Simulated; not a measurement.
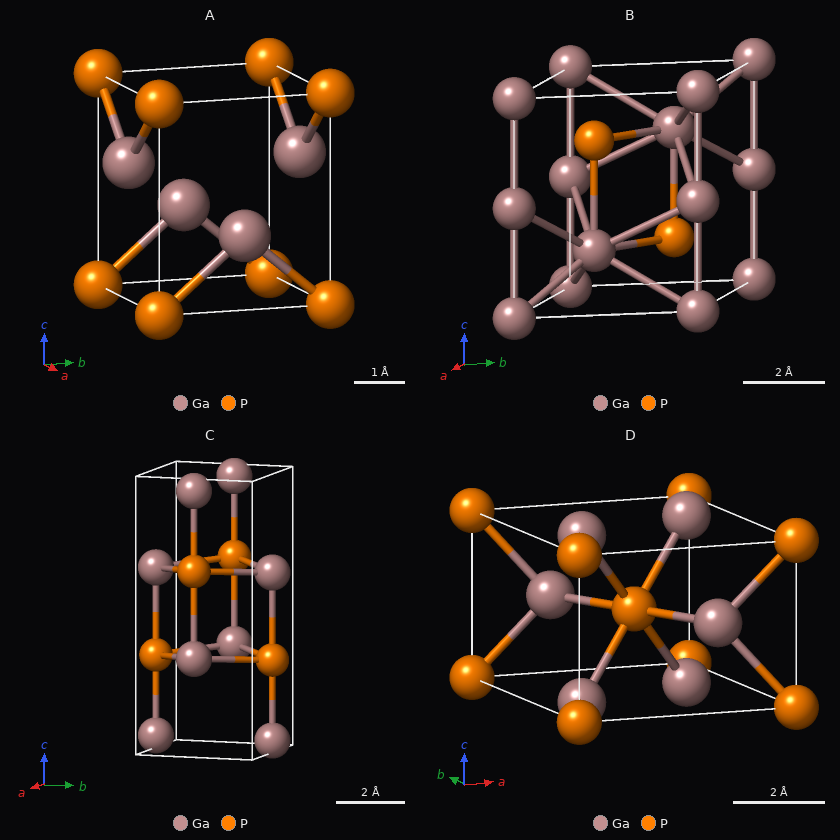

Four structures of Ga2P, each relaxed to rest (conventional cells in solid outline, small ones repeated, each panel with its own scale). Method: DFT PBE, scalar-relativistic, plane waves, PAW, without spin polarisation.

Question: Name the structure in each panel.

Answer: A: 3 atoms a cell on a primitive tetragonal lattice, P-4m2; B: Ni₂In type, P6_3/mmc; C: 6 atoms a cell on a primitive tetragonal lattice, P4/nmm; D: 6 atoms a cell on a primitive orthorhombic lattice, Pnnm.

Question: Rank them by energy, lowest first.

Answer: C, then D (+47 meV/atom), A (+107 meV/atom) and B (+179 meV/atom), energies at zero smearing.

Question: Collect the results in a table.

Answer:
| panel | structure | E − E(lowest) (meV/atom) | volume (Å³/atom) | gap (eV) |
| --- | --- | --- | --- | --- |
| C | P4/nmm | 0 | 18.5 | metal |
| D | Pnnm | 47 | 20.1 | metal |
| A | P-4m2 | 107 | 20.1 | metal |
| B | P6_3/mmc | 179 | 17.6 | metal |

Some of these may be structure types tried for this composition rather than known phases, and the most stable form need not be among them. Gaps are taken on the k-mesh, the band path or extra points of each run.

Run times: 4 timed runs behind this (PBE cell relaxation; inputs of 3 to 6 atoms) took 2.7 to 6.3 min of wall time each, on one thread of Arm Neoverse N1 or Arm Neoverse V2. Launch command: `dft run input.yaml --threads 1 --pin off --max-ram 2560MiB --backend cpu --events-out ev --progress --plain --runs-dir out`. The hosts were shared, and the program was a development build.
